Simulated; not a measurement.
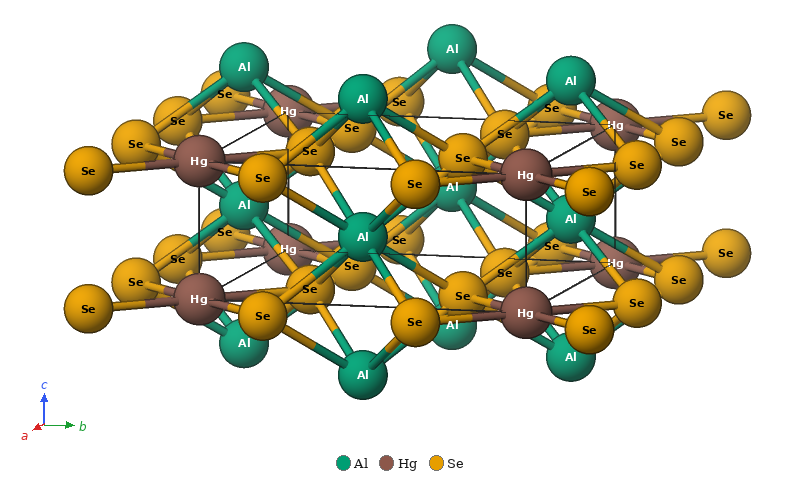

The figure gives a ball-and-stick picture of the atoms, viewed slightly off an axis. The simulation cell is drawn as a box. Bonds that leave the box are completed with the atoms at their other ends.

```yaml
crystal:
  lattice:
    - [7.24349, 0.00000, 0.00000]
    - [0.00000, 7.24349, 0.00000]
    - [0.00000, 0.00000, 2.98654]
  atoms:
    - { symbol: Al, position: [0.00000, 0.50000, 0.50000] }
    - { symbol: Al, position: [0.50000, 0.00000, 0.50000] }
    - { symbol: Hg, position: [0.00000, 0.00000, 0.00000] }
    - { symbol: Se, position: [0.26636, 0.26636, 0.00000] }
    - { symbol: Se, position: [0.73364, 0.26636, 0.00000] }
    - { symbol: Se, position: [0.73364, 0.73364, 0.00000] }
    - { symbol: Se, position: [0.26636, 0.73364, 0.00000] }
```

All computed values are from DFT PBE, scalar-relativistic, plane waves, PAW. Settings: a 420 eV plane-wave basis, 6×6×12 k-points, Gaussian smearing of 0.1 eV, no spin polarisation.

**What net charge does each kind of atom have (Bader)?**

Al +1.01 e; Hg +0.28 e; Se -0.58 e.

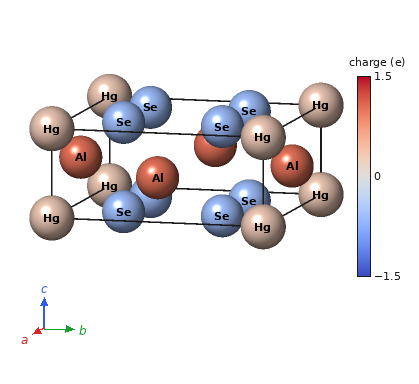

The atoms coloured by those charges.

Provenance: a structure type filled with these elements by a generator (whether the compound takes this form wasn't checked). Earlier steps of the study may have refined or changed the cell and positions. A calculation with the program used it as input.

The PBE single point behind this (7 atoms in its input) needed 2.8 min on one thread of Arm Neoverse V1, with a peak memory of 0.98 GiB. The command was `dft run input.yaml --threads 1 --pin off --max-ram 2048MiB --backend cpu --events-out ev --progress --plain --runs-dir out`. The host was shared, and the program was a development build.
